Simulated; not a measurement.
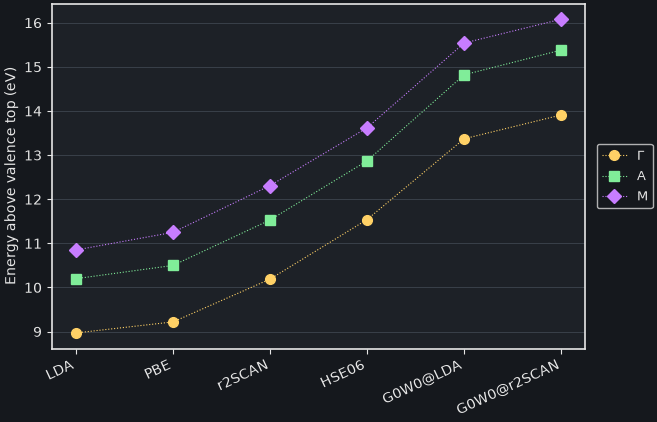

Lowest conduction level at each named k point, counted from the valence-band top at Γ, by several methods on one cell of NiAs-type LiF, space group P6_3/mmc, 4 atoms in the cell, relaxed with r2SCAN; a = 2.776 Å, c = 4.783 Å (hexagonal axes). All runs are without spin-orbit coupling and carry no moments. The cell is at 4 GPa in PBE.

> Does G0W0@r2SCAN shift these levels rigidly from r2SCAN?

The shifts are +3.72 eV at Γ, +3.85 eV at A and +3.77 eV at M, and at points that aren't plotted +3.85 eV (L) and +3.66 eV (H): over the named points that both runs hold, a spread of 0.19 eV on a mean of 3.77 eV, so one shift describes them well. Over all 15 corrected points, named or not, the shifts from that run's own start go from +3.66 to +4.04 eV.

> How do the methods rank at Γ?

From low to high: LDA 8.97, PBE 9.22, r2SCAN 10.19, HSE06 11.54, G0W0@LDA 13.37, G0W0@r2SCAN 13.91 eV.

> Do the methods agree on which of these conduction levels is lowest?

Yes: all put it at Γ.

```csv
method,program,Γ (eV),A (eV),M (eV)
LDA,unnamed code,8.97,10.20,10.85
PBE,unnamed code,9.22,10.50,11.25
r2SCAN,unnamed code,10.19,11.53,12.31
HSE06,unnamed code,11.54,12.87,13.62
G0W0@LDA,unnamed code,13.37,14.82,15.54
G0W0@r2SCAN,unnamed code,13.91,15.38,16.08
```

Settings. LDA: built-in PAW set, 12×12×6 k mesh, 420 eV cutoff, fixed occupations. PBE: built-in PAW set, 12×12×6 k mesh, 420 eV cutoff, Fermi-Dirac smearing of 0.02 eV. r2SCAN: built-in PAW set, 12×12×6 k mesh, 500 eV cutoff, fixed occupations. HSE06: built-in PAW set, 9×9×4 k mesh, 420 eV cutoff, fixed occupations. G0W0@LDA: LDA, built-in PAW set, 6×6×4 k mesh, 420 eV cutoff, fixed occupations, G0W0 with empty bands 120, screening cutoff 140 eV and frequency treatment contour deformation. G0W0@r2SCAN: r2SCAN, built-in PAW set, 6×6×4 k mesh, 500 eV cutoff, fixed occupations, G0W0 with empty bands 120, screening cutoff 140 eV and frequency treatment contour deformation.

These are six of the 10 methods that were run on this cell. The usual form of LiF is rocksalt. LDA, r2SCAN, HSE06, G0W0@LDA and G0W0@r2SCAN: the PAW data sets were made with another functional. LDA, GGA and most meta-GGA functionals understate gaps. G0W0@LDA and G0W0@r2SCAN: the k mesh is coarse, so the values aren't converged. The GW values are at finite bands, cutoffs and mesh, short of the basis limit.

Timing: 6 timed runs behind this (inputs of 4 atoms) needed 5.2 s to 3.9 min of wall time each (median 20 s), on 2 threads of Intel Xeon at 2.7 GHz (where recorded). For example: LDA single point, 5.2 s; PBE band structure, 7.2 s; r2SCAN single point, 11 s; HSE06 single point, 3.9 min. Launch command of the longest: `dft run input.yaml --threads 2 --pin off --max-ram 2211MiB --backend cpu --events-out ev --progress --plain --runs-dir out`. The times give a sense of scale, and aren't a controlled comparison. Some hosts were shared, so the times are rough. The program was a development build.
